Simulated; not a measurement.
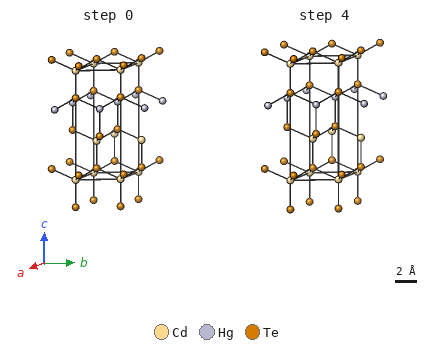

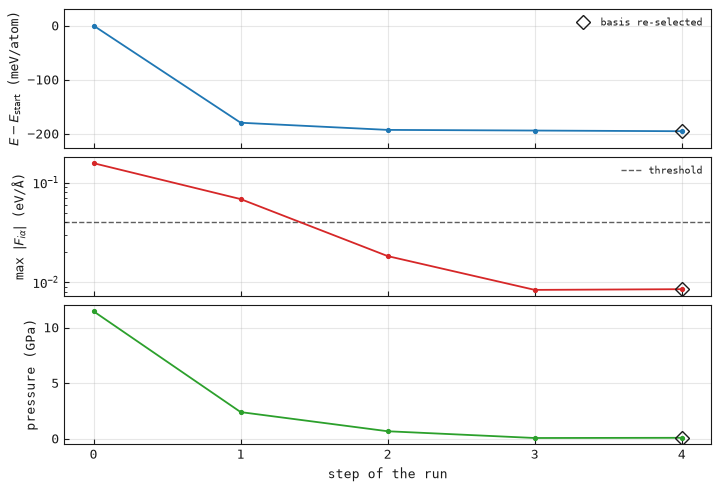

First and last geometry of a relaxation of a crystal of Cd$_{2}$HgTe$_{3}$ (a generated structure, set up in P3m1) (coarse preliminary run), with the history of the run. A ball-and-stick model of the cell of the calculation, seen slightly off an axis.

Theory: DFT PBE, scalar-relativistic, plane waves, PAW.

Input file:
```yaml
crystal:
  lattice:
    - [4.38397462, 0.0, 0.0]
    - [-2.19198731, 3.79663339, 0.0]
    - [0.0, 0.0, 10.73850086]
  atoms:
    - { symbol: Cd, position: [0.0, 0.0, 0.0] }
    - { symbol: Cd, position: [0.66666667, 0.33333333, 0.33333333] }
    - { symbol: Hg, position: [0.33333333, 0.66666667, 0.66666667] }
    - { symbol: Te, position: [0.0, 0.0, 0.75] }
    - { symbol: Te, position: [0.33333333, 0.66666667, 0.41666667] }
    - { symbol: Te, position: [0.66666667, 0.33333333, 0.08333333] }
basis:
  ecutwfc: 420
kpoints:
  mp_grid: { grid: [6, 6, 2] }
hamiltonian:
  xc: pbe
scf:
  occupations: { method: gaussian, width: 0.1 }
  lower_state_search: "off"
output:
  forces: true
  stress: true
  eigenvalues: true
relax:
  adjacent_minimum: "off"
  f_tol: 0.04
  max_steps: 70
  cell: { stress_tol: 0.4 }
```

Command:
```bash
dft run input.yaml --threads 1 --pin off --max-ram 2560MiB --backend cpu --events-out ev --progress --plain --runs-dir out
```

**What do the curves and the structures tell?**

It converged. Over 3 accepted moves (4 points after the start) the energy falls by 195 meV per atom. Largest force component: 0.16 eV/Å at the start, 0.0085 eV/Å at the end. The pressure goes from 11.46 to 0.07 GPa. At 1 point the geometry stayed and the basis and grid were re-selected for the new cell (energy shift of 1.2 meV per atom at most each time). The atom that moves furthest relative to the cell is Te5 (0.013 Å along −c). Largest moves by element: Te 0.013 Å, Cd 0.008 Å. Hg stays in place. The volume changes by +22.1 %, with a = b 4.384 → 4.689 Å (+7.0 %), c 10.739 → 11.463 Å (+6.7 %). Among the contacts that change: Hg3–Te5 2.685 → 2.879 Å, Hg3–Te4 2.685 → 2.874 Å, Cd1–Te6 2.685 → 2.867 Å, Cd1–Te4 2.685 → 2.864 Å. The space group stays P3m1 (No. 156).

| step | E − E(0), meV/atom | largest force component, eV/Å | pressure, GPa | volume, Å³/atom | note |
| --- | --- | --- | --- | --- | --- |
| 0 | 0.00 | 0.1567 | 11.46 | 29.789 |  |
| 1 | -179.60 | 0.0684 | 2.39 | 34.343 |  |
| 2 | -192.85 | 0.0183 | 0.66 | 35.789 |  |
| 3 | -194.05 | 0.0084 | 0.06 | 36.380 |  |
| 4 | -195.30 | 0.0085 | 0.07 | 36.380 | same geometry, new basis |

Time and hardware: a run of the PBE cell relaxation behind this (6 atoms in its input) needed 73 s (wall time) on one thread of Arm Neoverse V2, with a peak memory of 0.52 GiB. The host was shared, and the program was a development build.
